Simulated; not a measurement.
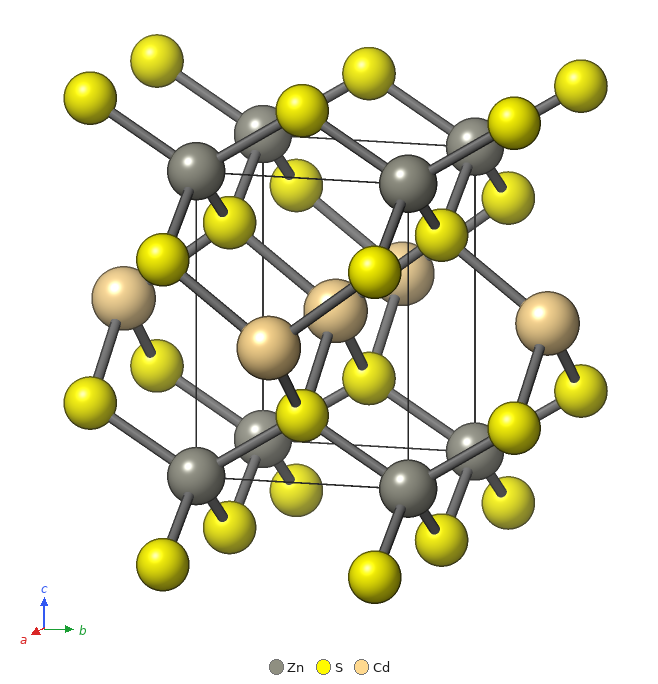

Ball-and-stick drawing of the structure, looking slightly off an axis. One conventional unit cell is framed, with atoms on its boundary repeated. Outside the box, the atoms bonded to those within are drawn.

ZnCdS2, space group Pmm2 (No. 25), a = 3.957 Å, b = 4.099 Å, c = 5.700 Å, α = 90.00°, β = 90.00°, γ = 90.00°. Provenance: a structure type filled with these elements by a generator (whether the compound takes this form wasn't checked). The cell was then strained or its atoms displaced on purpose. It was the input of a calculation with the program.

This one geometry was computed with an electronic-structure code (DFT, plane waves, PAW) at three levels of theory: HSE06, PBE and r2SCAN. It was relaxed with r2SCAN and then strained.

> Which level gives the highest pressure at this volume, and what does that say about its equilibrium volume?

Highest: PBE (-0.5 GPa), which points to the largest equilibrium volume. Lowest, with the smallest volume: r2SCAN (-2.2 GPa). Levels within 0.5 GPa of each other can't be told apart.

> How does the band gap change with the level of theory?

PBE: a gap of 1.27 eV, direct; r2SCAN: a gap of 1.75 eV, direct; HSE06: a gap of 2.36 eV, direct.

> Collect the results in a table.

| level | cutoff (eV) | k-mesh of the run's cell | gap (eV) | pressure (GPa) |
| --- | --- | --- | --- | --- |
| HSE06 | 420 | 4×4×4 | 2.36 | -1.5 |
| PBE | 420 | 6×6×4 | 1.27 | -0.5 |
| r2SCAN | 500 | 6×6×4 | 1.75 | -2.2 |

Gaps are taken on the k-mesh or band path of each run.

Wall times with 4 atoms in the input: PBE single point, 3.7 s; r2SCAN single point, 9.6 s; HSE06 single point, 57 s. They ran on 4 threads of Arm Neoverse V1. Launch command: `dft run input.yaml --threads 4 --pin off --max-ram 3686MiB --backend cpu --events-out ev --progress --plain --runs-dir out`. Each time covers all that its run computed. The hosts were shared, and the program was a development build.
